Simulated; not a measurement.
**Geometry relaxation, with input and output: C**

- system: C (P6/mmm, 3 atoms in the cell)
- method: DFT, PBE, all-electron LAPW, scalar-relativistic, no spin polarisation

It belongs to a series of runs on one base structure; here: omega relaxed under pressure, LAPW.

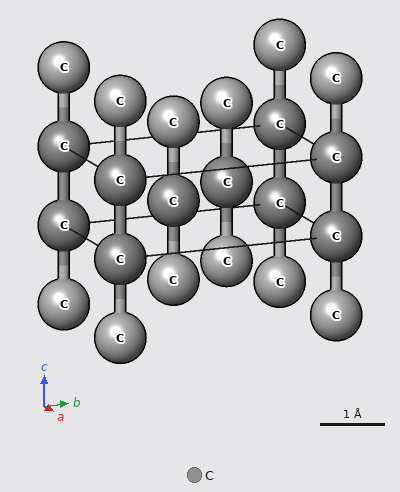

Fig. 1: The structure as given in the input (ball-and-stick view of the cell of the calculation, seen slightly off an axis; neighbours outside the cell are drawn fainter).

**Summary**

| quantity | value |
| --- | --- |
| outcome | converged |
| space group (tolerance 0.01 Å) | P6/mmm (191) |
| electrons in bands (core shells apart) | 18 |
| free energy | −3105.9745 eV |
| Fermi energy | 8.816 eV |
| pressure | 49.00 GPa |
| final volume | 22.51 Å³ |
| largest force (length of the vector) at the end | under 0.001 eV/Å |
| final cell | a = 4.548 Å, b = 4.548 Å, c = 1.256 Å, α = 90.00°, β = 90.00°, γ = 120.00° |
| hardware | 1 thread of Intel Xeon (Granite Rapids), 64 GiB of memory available, shared host |
| wall time | 90 s |
| peak memory | 0.72 GiB |

**Notes**

The cell was relaxed to the target pressure of the input; what is minimised is then the enthalpy E + pV.

**Input file**
```yaml
crystal:
  lattice:
    - [4.5474834771, 0.0, 0.0]
    - [-2.2737417385, 3.9382362144, 0.0]
    - [0.0, 0.0, 1.2568516893]
  atoms:
    - { symbol: C, position: [0.0, 0.0, 0.0] }
    - { symbol: C, position: [0.3333333333, 0.6666666667, 0.5] }
    - { symbol: C, position: [0.6666666667, 0.3333333333, 0.5] }
kpoints:
  mp_grid: { grid: [12, 12, 16] }
scf:
  occupations: { method: fermi_dirac, width: 0.08 }
hamiltonian:
  xc: pbe
  pseudopotentials: { kind: all_electron, lapw: { basis_error: 0.0005 } }
output:
  forces: true
  stress: true
  eigenvalues: true
relax:
  f_tol: 0.005
  max_steps: 12
  cell: { p_target: 49.0, stress_tol: 0.03 }
```

Launched with:
```bash
dft run input.yaml --threads 1 --pin off --max-ram 3584MiB --backend cpu --events-out ev --progress --plain --runs-dir out
```

**Log**
```
The last accepted step is kept in [file] (removed where the run ends without a failure and the disk answers)
LAPW: plane waves up to 14.326 Å⁻¹, error target 5.0e-4 eV per atom; small_component_spin mean_spin; C in spheres of 0.610 Å, 6 of its electrons in bands, Dirac shells [] (how accurate: hamiltonian.pseudopotentials.lapw.basis_error, Limitations)
Engine: dft, x86_64-unknown-linux-gnu
Pseudopotentials: kind: all_electron
Pseudopotential: C, LAPW, valence charge 6, lapw/all_electron/scalar/gaussian/C, Koelling and Harmon's equation, gaussian nucleus
Functional definition: PBE
  parameter kappa = 0.804
  parameter beta = 0.06672455060314922
  exchange = pbe_x(kappa = kappa, mu = beta*pi^2/3)
  correlation = pbe_c(beta = beta)
Crystal: 3 atoms, lattice volume = 22.509 Å³
Basis set: ecut = 781.9738633896496 eV, 1103 PW (Γ), exchange–correlation at level 2
Bands: 13, of which v1, the nominal top of the filled ones, is band 9 counted from 1 (8 counted from 0)
Symmetry: 24 space group operations
Space group: P6/mmm (ITA 191), of the structure as read, at distance tolerance 2.8e-5 Å
k-points: 171 of 2304
Non-local potential: C, projectors of the file, none
Initial density: superposition of atomic densities (chi_scale 0.1, normalization cell)
Initial wavefunctions: plane waves of lowest kinetic energy (no species holds an atomic orbital)
Functional: x = pbe(κ = 0.804, μ = 0.2195149727645171), c = pbe(β = 0.06672455060314922)
iter 1 solved again at ethr=2.76e-2 eV; its pass at ethr=1.00e-1 eV (dr2=4.96e0 eV) is discarded
SCF iter   1: F=—  HF=-3108.319662 eV  |F-HF|=—  |Δ(HF+E_count)|=         —  Δρ=1.68e-1  dr2=4.99e0  ethr=2.76e-2  ⟨swp⟩=2.1  Hψ=15091  notcnv=0
preconditioner: auto → none  [metal: Δε(μ)=0.022 eV  Ē_g=16.537 eV  σ=0.080 eV  W_gap=0.07  n_scr=6 (ndim 8)  ℏωp=27.1 eV  f_vac=0.000  D(μ)=0.69/eV (n_scr^D=6)  sad-step TF]
SCF iter   2: F=—  HF=-3106.708630 eV  |F-HF|=—  |Δ(HF+E_count)|=    1.61e0  Δρ=9.41e-2  dr2=1.68e0  ethr=2.76e-2  ⟨swp⟩=2.0  Hψ=5649  notcnv=0
iter 3 solved again at ethr=2.34e-5 eV; its pass at ethr=9.31e-3 eV (dr2=4.22e-3 eV) is discarded
SCF iter   3: F=—  HF=-3105.973991 eV  |F-HF|=—  |Δ(HF+E_count)|=   7.35e-1  Δρ=8.02e-3  dr2=4.27e-3  ethr=2.34e-5  ⟨swp⟩=2.6  Hψ=11958  notcnv=0  defer=9
SCF iter   4: F=—  HF=-3105.975688 eV  |F-HF|=—  |Δ(HF+E_count)|=         —  Δρ=9.52e-4  dr2=1.88e-4  ethr=2.34e-5  ⟨swp⟩=3.0  Hψ=5928  notcnv=0
the basis was enlarged: its passes take 128.4 KiB over the memory plan, 1 of 1 planned eigensolver slots
SCF iter   5: F=—  HF=-3105.975646 eV  |F-HF|=—  |Δ(HF+E_count)|=   4.11e-5  Δρ=1.60e-4  dr2=1.31e-5  ethr=1.05e-6  ⟨swp⟩=3.0  Hψ=5904  notcnv=0
SCF iter   6: F=—  HF=-3105.975643 eV  |F-HF|=—  |Δ(HF+E_count)|=   3.37e-6  Δρ=5.43e-5  dr2=8.32e-7  ethr=7.29e-8  ⟨swp⟩=3.0  Hψ=5488  notcnv=0
SCF iter   7: F=-3105.975643 eV  HF=-3105.975643 eV  |F-HF|=9.04e-9  |Δ(HF+E_count)|=   3.81e-7  Δρ=1.14e-5  dr2=2.56e-8  ethr=4.62e-9  ⟨swp⟩=2.8  Hψ=5563  notcnv=0
SCF 1 converged in 7 iterations: F = -3105.975643 eV  dr2 = 2.56e-8
relax step   1: F+E_penalty+E_count = -3105.97564347 eV  Δ(F+E_penalty+E_count) = +0.000e0 eV  max|allowed force component| = 1.807e-20 eV/Å  Δτ_max = 0.0000 Å  P = +48.583 GPa  Ω = 22.509 Å³  (7 SCF iters, accepted)
Crystal: 3 atoms, lattice volume = 22.499 Å³
Basis set: ecut = 782.2052965855235 eV, 1103 PW (Γ), exchange–correlation at level 2
Initial density: handed on by an earlier stage of this run
Initial wavefunctions: those handed on with the density
iter 1 solved again at ethr=2.30e-8 eV; its pass at ethr=1.00e-1 eV (dr2=4.13e-6 eV) is discarded
SCF iter   1: F=—  HF=-3105.972631 eV  |F-HF|=—  |Δ(HF+E_count)|=         —  Δρ=2.34e-4  dr2=1.05e-5  ethr=2.30e-8  ⟨swp⟩=4.2  Hψ=11676  notcnv=0
preconditioner: auto → none  [metal: Δε(μ)=0.039 eV  Ē_g=16.055 eV  σ=0.080 eV  W_gap=0.12  n_scr=6 (ndim 8)  ℏωp=27.1 eV  f_vac=0.000  D(μ)=0.72/eV (n_scr^D=6)]
SCF iter   2: F=—  HF=-3105.972626 eV  |F-HF|=—  |Δ(HF+E_count)|=   4.61e-6  Δρ=6.09e-5  dr2=6.43e-7  ethr=2.30e-8  ⟨swp⟩=3.0  Hψ=5974  notcnv=0
iter 3 solved again at ethr=1.49e-10 eV; its pass at ethr=3.57e-9 eV (dr2=2.68e-8 eV) is discarded
SCF iter   3: F=-3105.972626 eV  HF=-3105.972626 eV  |F-HF|=2.28e-8  |Δ(HF+E_count)|=   2.50e-7  Δρ=8.86e-6  dr2=2.68e-8  ethr=1.49e-10  ⟨swp⟩=2.0  Hψ=10376  notcnv=0
the search or the solves at the SCF's close seem to have found levels that the self-consistency loop had missed (the run counts 1). By its estimate they hold under 1e-12 electrons; where the run keeps them, the occupations were computed again with them
SCF 2 converged in 3 iterations: F = -3105.972626 eV  dr2 = 2.68e-8
relax step   2: F+E_penalty+E_count = -3105.97262616 eV  Δ(F+E_penalty+E_count) = +3.017e-3 eV  max|allowed force component| = 1.596e-19 eV/Å  Δτ_max = 0.0000 Å  P = +48.976 GPa  Ω = 22.499 Å³  (3 SCF iters, accepted)
Crystal: 3 atoms, lattice volume = 22.511 Å³
Basis set: ecut = 781.9340721717716 eV, 1103 PW (Γ), exchange–correlation at level 2
iter 1 solved again at ethr=6.15e-9 eV; its pass at ethr=1.00e-1 eV (dr2=1.11e-6 eV) is discarded
SCF iter   1: F=—  HF=-3105.976209 eV  |F-HF|=—  |Δ(HF+E_count)|=         —  Δρ=1.27e-4  dr2=1.87e-6  ethr=6.15e-9  ⟨swp⟩=4.5  Hψ=12969  notcnv=0
preconditioner: auto → none  [metal: Δε(μ)=0.031 eV  Ē_g=16.056 eV  σ=0.080 eV  W_gap=0.10  n_scr=6 (ndim 8)  ℏωp=27.1 eV  f_vac=0.000  D(μ)=0.72/eV (n_scr^D=6)]
SCF iter   2: F=—  HF=-3105.976208 eV  |F-HF|=—  |Δ(HF+E_count)|=   7.70e-7  Δρ=4.54e-5  dr2=1.59e-7  ethr=6.15e-9  ⟨swp⟩=3.0  Hψ=5799  notcnv=0
SCF iter   3: F=-3105.976208 eV  HF=-3105.976208 eV  |F-HF|=3.64e-8  |Δ(HF+E_count)|=   2.79e-8  Δρ=1.26e-5  dr2=4.41e-8  ethr=8.84e-10  ⟨swp⟩=3.0  Hψ=5724  notcnv=0
SCF 3 converged in 3 iterations: F = -3105.976208 eV  dr2 = 4.41e-8
relax step   3: F+E_penalty+E_count = -3105.97620790 eV  Δ(F+E_penalty+E_count) = -3.582e-3 eV  max|allowed force component| = 1.807e-20 eV/Å  Δτ_max = 0.0000 Å  P = +48.976 GPa  Ω = 22.511 Å³  (3 SCF iters, accepted)
Crystal: 3 atoms, lattice volume = 22.505 Å³
Basis set: ecut = 782.0628512739223 eV, 1103 PW (Γ), exchange–correlation at level 2
iter 1 solved again at ethr=1.63e-9 eV; its pass at ethr=1.00e-1 eV (dr2=2.94e-7 eV) is discarded
SCF iter   1: F=—  HF=-3105.974508 eV  |F-HF|=—  |Δ(HF+E_count)|=         —  Δρ=3.19e-5  dr2=1.58e-7  ethr=1.63e-9  ⟨swp⟩=4.2  Hψ=12736  notcnv=0
preconditioner: auto → none  [metal: Δε(μ)=0.035 eV  Ē_g=16.056 eV  σ=0.080 eV  W_gap=0.11  n_scr=6 (ndim 8)  ℏωp=27.1 eV  f_vac=0.000  D(μ)=0.72/eV (n_scr^D=6)]
SCF iter   2: F=-3105.974508 eV  HF=-3105.974508 eV  |F-HF|=2.31e-8  |Δ(HF+E_count)|=   5.89e-8  Δρ=1.20e-5  dr2=2.93e-8  ethr=8.75e-10  ⟨swp⟩=3.0  Hψ=5633  notcnv=0
SCF 4 converged in 2 iterations: F = -3105.974508 eV  dr2 = 2.93e-8
relax step   4: F+E_penalty+E_count = -3105.97450822 eV  Δ(F+E_penalty+E_count) = +1.700e-3 eV  max|allowed force component| = 2.078e-19 eV/Å  Δτ_max = 0.0000 Å  P = +49.003 GPa  Ω = 22.505 Å³  (2 SCF iters, accepted)
iter 1 solved again at ethr=1.65e-10 eV; its pass at ethr=1.00e-1 eV (dr2=2.96e-8 eV) is discarded
SCF iter   1: F=—  HF=-3105.974509 eV  |F-HF|=—  |Δ(HF+E_count)|=         —  Δρ=1.19e-5  dr2=2.93e-8  ethr=1.65e-10  ⟨swp⟩=3.5  Hψ=9695  notcnv=0
preconditioner: auto → none  [metal: Δε(μ)=0.034 eV  Ē_g=16.056 eV  σ=0.080 eV  W_gap=0.11  n_scr=6 (ndim 8)  ℏωp=27.1 eV  f_vac=0.000  D(μ)=0.72/eV (n_scr^D=6)]
SCF iter   2: F=-3105.974509 eV  HF=-3105.974509 eV  |F-HF|=9.78e-9  |Δ(HF+E_count)|=   4.93e-9  Δρ=6.08e-6  dr2=1.19e-8  ethr=1.63e-10  ⟨swp⟩=3.0  Hψ=5907  notcnv=0
SCF 5 converged in 2 iterations: F = -3105.974509 eV  dr2 = 1.19e-8
relax step   5: F+E_penalty+E_count = -3105.97450868 eV  Δ(F+E_penalty+E_count) = -4.605e-7 eV  max|allowed force component| = 1.897e-19 eV/Å  Δτ_max = 0.0000 Å  P = +49.002 GPa  Ω = 22.505 Å³  stress off target by 4.41e-3 GPa  SCF on the basis re-selected at this cell (its energy is not comparable with the rows above)  (2 SCF iters)
```

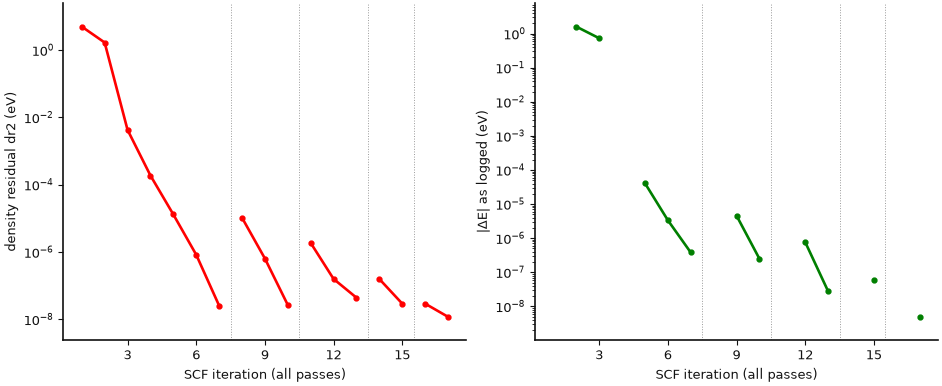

Fig. 2: Convergence of the self-consistent field: density residual dr2 and size of the energy change against the SCF iteration. The dotted lines part the SCF passes of the relaxation: geometry steps, rejected trials and re-solves on a re-selected basis. The 5 passes take 2 to 7 iterations each, 17 in all.

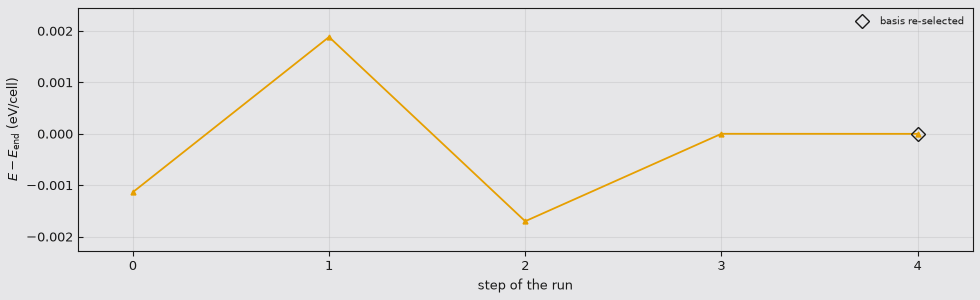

Fig. 3: Progress of the relaxation, step by step (the first geometry is step 0 here and step 1 in the log). Over 3 geometry steps the energy rises by 1.1 meV per cell of the calculation. All forces vanish by symmetry, so only the cell relaxes. Pressure: 48.58 GPa at the start and 49.00 GPa at the end. No atom moves by more than 0.005 Å relative to the cell. The space group stays P6/mmm (No. 191). A last SCF at the same geometry on a re-selected plane-wave basis shifts the energy by next to nothing (0.0 meV per cell of the calculation). (Atoms are counted from 1 in the order of the input.)

```
basis re-selected at this cell: Δ(F+E_penalty+E_count) = -4.605e-7 eV, ΔP = -0.002 GPa vs the last step (what re-selecting the basis moved, after the strain that the cell walked since its last selection, with what the two solves' SCF thresholds leave and, on support functions, any second-order correction that the steps lacked; it is no measure of the basis error at this ecutwfc). This SCF's stress stands 4.41e-3 GPa from its target on what of the cell is left free (relax.cell.stress_tol is 3.00e-2 GPa) and its largest allowed force component is 1.90e-19 eV/Å (relax.f_tol is 5.00e-3 eV/Å): within both
SCF converged after 2 iterations
Free energy (F): -3105.974509 eV
Harris-Foulkes:  -3105.974509 eV  (|F-HF|=9.78e-9)
Internal energy: -3105.959185 eV  (E = F + TS)
E sigma→0 (E₀):  -3105.966847 eV
Entropy (-TS):   -0.015324 eV (-5.108 meV/atom)
Fermi energy:    8.816312 eV
--- Per-component energies (eV) ---
  E_band       = -1540.578962
  E_kinetic    = 3115.593590
  E_xc         = -442.380842
  E_electrostatic = -5779.171932  (all electrons and nuclei)
  E_smearing   = -0.015324  (= −TS)
  E_closure    = 0.000000  (closes the sum)
  E_atoms      = -3082.898471  (free atoms, spherical and without spin; not in F)
  Σ components = -3105.974509   (vs F -3105.974509, Δ=0.00e0)
  Basis errors (estimates in eV, not in F): energy 3.3e-4 per atom: plane waves 3.3e-4 (2.1e-4 summed), levels above the bands 5.3e-59, relativity 3.8e-8, radial functions 5.2e-6, core shells 0.0e0; eigenvalues (radial functions only) 9.1e-7; not estimated: angular momenta, meshes, grids; target (lapw.basis_error) 5.0e-4; muffin-tin radii C 0.610 Å
--- Forces (eV/Å), atoms counted from 1 ---
  atom   1  C      0.00000000    -0.00000000     0.00000000
  atom   2  C     -0.00000000     0.00000000     0.00000000
  atom   3  C      0.00000000    -0.00000000     0.00000000
  max |Σ_I F_I| component: 1.81e-20 eV/Å
--- Stress (GPa, compression-positive) ---
       49.000632      -0.000000      -0.000000
       -0.000000      49.000632      -0.000000
       -0.000000      -0.000000      49.004411
  P = ⅓ Tr σ = 49.0019 GPa (490.019 kbar)
--- Band table (eV; the first three rows and the last of 171) ---
  k-point 0: bands = ["-256.7590", "-256.7549", "-256.7549", "-10.2043", "-6.9535", "-6.9517", "1.1924", "1.1924", "1.1928", "1.1928", "6.4103", "6.4103", "19.1789"]
  k-point 1: bands = ["-256.7562", "-256.7520", "-256.7520", "-9.9603", "-6.7673", "-6.7655", "1.5483", "1.5483", "1.5486", "1.5486", "6.7518", "6.7518", "19.2298"]
  k-point 2: bands = ["-256.7481", "-256.7440", "-256.7440", "-9.2408", "-6.2210", "-6.2192", "2.6135", "2.6135", "2.6135", "2.6135", "7.7715", "7.7715", "19.3404"]
  k-point 170: bands = ["-256.6844", "-256.6802", "-256.6802", "-0.7324", "-0.7264", "-0.7264", "17.1546", "17.1546", "17.5669", "18.9495", "19.9977", "19.9977", "20.8214"]
--- Relaxed structure (4 steps of the walk, 4 accepted, 1 SCFs on fresh bases) ---
  F+E_penalty+E_count = -3105.97450868 eV   max|allowed force component| = 1.897e-19 eV/Å   (the final SCF, on the basis selected at the relaxed cell)
  cell:  # Å, volume = 22.5052 Å³
    - [4.548141284454363, -2.887185148542512e-11, 0.0]
    - [-2.274070642202178, 3.938805892352701, 0.0]
    - [0.0, 0.0, 1.256273703067522]
  atoms:
    - { symbol: C, position: [9.930228913971322e-37, 1.1037217301645795e-36, 0.0] }
    - { symbol: C, position: [0.3333333333333333, 0.6666666666666667, 0.5] }
    - { symbol: C, position: [0.6666666666666667, 0.3333333333333334, 0.5] }
```

**Trajectory as extended XYZ (Å, eV, eV/Å), 5 frames, from step=1 to step=5**
```
3
Lattice="4.5475 0.0000 0.0000 -2.2737 3.9382 0.0000 0.0000 0.0000 1.2569" Properties=species:S:1:pos:R:3:forces:R:3 step=1 energy=-3105.97564 pressure_GPa=48.58
C     0.0000    0.0000    0.0000    0.0000   0.0000   0.0000
C     0.0000    2.6255    0.6284    0.0000   0.0000   0.0000
C     2.2737    1.3127    0.6284    0.0000   0.0000   0.0000
3
Lattice="4.5473 0.0000 0.0000 -2.2737 3.9381 0.0000 0.0000 0.0000 1.2564" Properties=species:S:1:pos:R:3:forces:R:3 step=2 energy=-3105.97263 pressure_GPa=48.98
C     0.0000    0.0000    0.0000    0.0000   0.0000   0.0000
C     0.0000    2.6254    0.6282    0.0000   0.0000   0.0000
C     2.2737    1.3127    0.6282    0.0000   0.0000   0.0000
3
Lattice="4.5487 0.0000 0.0000 -2.2744 3.9393 0.0000 0.0000 0.0000 1.2563" Properties=species:S:1:pos:R:3:forces:R:3 step=3 energy=-3105.97621 pressure_GPa=48.98
C     0.0000    0.0000    0.0000    0.0000   0.0000   0.0000
C     0.0000    2.6262    0.6281    0.0000   0.0000   0.0000
C     2.2744    1.3131    0.6281    0.0000   0.0000   0.0000
3
Lattice="4.5481 0.0000 0.0000 -2.2741 3.9388 0.0000 0.0000 0.0000 1.2563" Properties=species:S:1:pos:R:3:forces:R:3 step=4 energy=-3105.97451 pressure_GPa=49.00
C     0.0000    0.0000    0.0000    0.0000   0.0000   0.0000
C     0.0000    2.6259    0.6281    0.0000   0.0000   0.0000
C     2.2741    1.3129    0.6281    0.0000   0.0000   0.0000
3
Lattice="4.5481 0.0000 0.0000 -2.2741 3.9388 0.0000 0.0000 0.0000 1.2563" Properties=species:S:1:pos:R:3:forces:R:3 step=5 energy=-3105.97451 pressure_GPa=49.00
C     0.0000    0.0000    0.0000    0.0000   0.0000   0.0000
C     0.0000    2.6259    0.6281    0.0000   0.0000   0.0000
C     2.2741    1.3129    0.6281    0.0000   0.0000   0.0000
```
